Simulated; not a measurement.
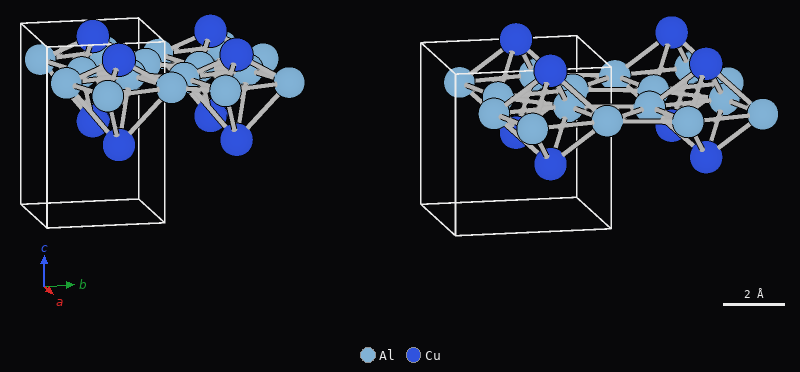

Two geometries of crystalline Al$_{2}$Cu (a generated structure, set up in P4) (coarse preliminary run), drawn at one scale. One is the start of a relaxation, the other its converged end. The picture is a ball-and-stick view of the cell of the calculation, repeated 2 × 2 × 1 with one cell outlined, seen slightly off an axis.

The calculation used DFT PBE, scalar-relativistic, plane waves, PAW. Set-up: plane-wave cutoff 420 eV; k-point mesh 4 × 4 × 4; occupations gaussian; smearing width 0.1 eV; no spin polarisation; cell and atoms relaxed; force threshold 0.04 eV/Å; at most 70 steps.

**Which geometry has the lower energy?**

The right one is the relaxed one. The largest move relative to the cell is that of a Cu atom, 0.63 Å along +c. Largest moves by element: Cu 0.63 Å, Al 0.47 Å. The drawn cell changes as follows: a = b 3.956 → 5.233 Å (+32.3 %), c 6.066 → 5.416 Å (−10.7 %); the volume changes by +56.2 %. Among the contacts that change: Al–Al 1.638 → 2.700 Å, Cu–Cu 3.214 → 2.288 Å, Al–Al 1.842 → 2.665 Å, Al–Cu 1.963 → 2.499 Å. New near contacts form, among them: Cu–Cu (3.21 → 2.29 Å). Among the angles between lasting bonds that change: Al–Cu–Al 128.0° → 102.5°, Al–Cu–Al 83.1° → 102.5°, Al–Cu–Al 78.9° → 66.9°. The space group (tolerance 0.01 Å) goes from P4 (No. 75) to P4/m (No. 83). Over 12 accepted moves (15 points after the start) the energy falls by 31.320 eV per cell of the calculation. Largest force component: 11 eV/Å at the start, 0.032 eV/Å at the end. Pressure: 118.45 GPa at the start and 0.15 GPa at the end. The line search rejected the trial step at point 13 of the run, counted from 0. The SCF was repeated twice at an unchanged geometry on a basis and grid sized afresh for the cell, which shifted the energy by 0.761 eV per cell of the calculation at most.

Limits of the set-up: the k-point mesh may be coarse for a cell with partly filled bands.

Timing: the PBE cell relaxation behind this (6 atoms in its input) took 84 s on one thread of Intel Xeon Platinum 8488C (Sapphire Rapids), with a peak memory of 0.42 GiB. The command was `dft run input.yaml --threads 1 --pin off --max-ram 2560MiB --backend cpu --events-out ev --progress --plain --runs-dir out`. The host was shared, and the program was a development build.
